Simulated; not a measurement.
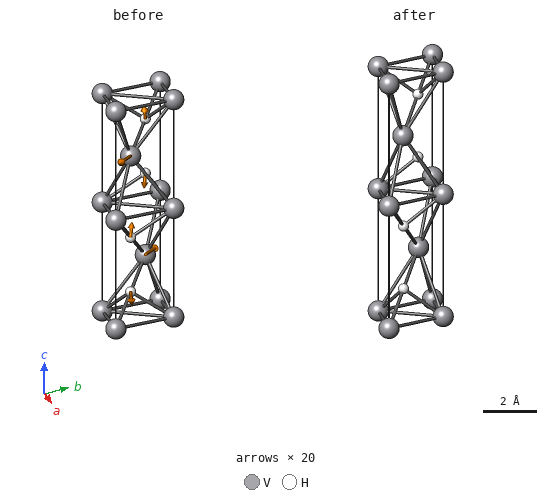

The structure of crystalline VH (a generated structure, set up in P6_3/mmc) before (left) and after (right) a relaxation, at one scale. The orange arrows give the displacements (the part carried along by the change of the cell is left out), magnified 20 times.

Style: ball-and-stick. Shown: the cell of the calculation, slightly off an axis.

All numbers below come from an electronic-structure code, DFT PBE, scalar-relativistic, plane waves, PAW; settings changed.

Input
```yaml
crystal:
  lattice:
    - [2.8822543933, 0.0, 0.0]
    - [-1.4411271966, 2.4961055247, 0.0]
    - [0.0, 0.0, 8.5196306986]
  atoms:
    - { symbol: V, position: [0.0, 0.0, 0.0] }
    - { symbol: H, position: [0.6666666667, 0.3333333333, 0.125] }
    - { symbol: V, position: [0.3333333333, 0.6666666667, 0.25] }
    - { symbol: H, position: [0.6666666667, 0.3333333333, 0.375] }
    - { symbol: V, position: [0.0, 0.0, 0.5] }
    - { symbol: H, position: [0.3333333333, 0.6666666667, 0.625] }
    - { symbol: V, position: [0.6666666667, 0.3333333333, 0.75] }
    - { symbol: H, position: [0.3333333333, 0.6666666667, 0.875] }
basis:
  ecutwfc: 420
kpoints:
  mp_grid: { grid: [15, 15, 5], shift: [0.5, 0.5, 0.5] }
hamiltonian:
  xc: pbe
scf:
  occupations: { method: gaussian, width: 0.1 }
output:
  forces: true
  eigenvalues: true
  stress: true
relax:
  adjacent_minimum: "off"
  f_tol: 0.1
  max_steps: 45
  cell: { stress_tol: 0.05 }
  max_displacement: 0.1
```

Command:
```bash
dft run input.yaml --threads 2 --pin off --max-ram 4096MiB --backend cpu --events-out ev --progress --plain --runs-dir out
```

> What changed between the two?

The run was cut off at its time limit before the relaxation converged, so the last structure is only a point on the way. The largest moves relative to the cell, 0.067 Å, are those of V3 and V7. V7 goes along [1 −1 0]. By element the largest moves are V 0.067 Å, H 0.030 Å. The volume changes by +0.3 %, with a = b 2.882 → 2.780 Å (−3.5 %), c 8.520 → 9.578 Å (+12.4 %), γ 120.0° → 123.8°. Near-neighbour distances that change, for instance: V1–V1 2.882 → 2.618 Å, V1–V3 2.703 → 2.869 Å, H2–V3 1.976 → 2.092 Å, V1–V1 (another image) 2.882 → 2.780 Å. Among the angles between lasting bonds that change: V7–H8–V7 93.7° → 84.5°, V1–H8–V7 86.3° → 95.1°, V1–H8–V1 93.7° → 85.3°. The space group (tolerance 0.01 Å) goes from P6_3/mmc (No. 194) to Cmcm (No. 63). After 17 accepted moves (19 points after the start) the energy has fallen by 40.8 meV per atom. The largest force component goes from 0.11 to 0.00049 eV/Å. Pressure: 1.50 GPa at the start and 0.01 GPa at the end. The line search rejected the trial step at point 12 of the run, counted from 0. The SCF was repeated once at an unchanged geometry on a basis and grid sized afresh for the cell, which shifted the energy by 2.0 meV per atom at most.

Timing: the run behind this (8 atoms in its input) was stopped at its time limit after 3.4 min of wall time on 2 threads of Intel Xeon Platinum 8488C (Sapphire Rapids), with a peak memory of 0.64 GiB. The host was shared, and the program was a development build.
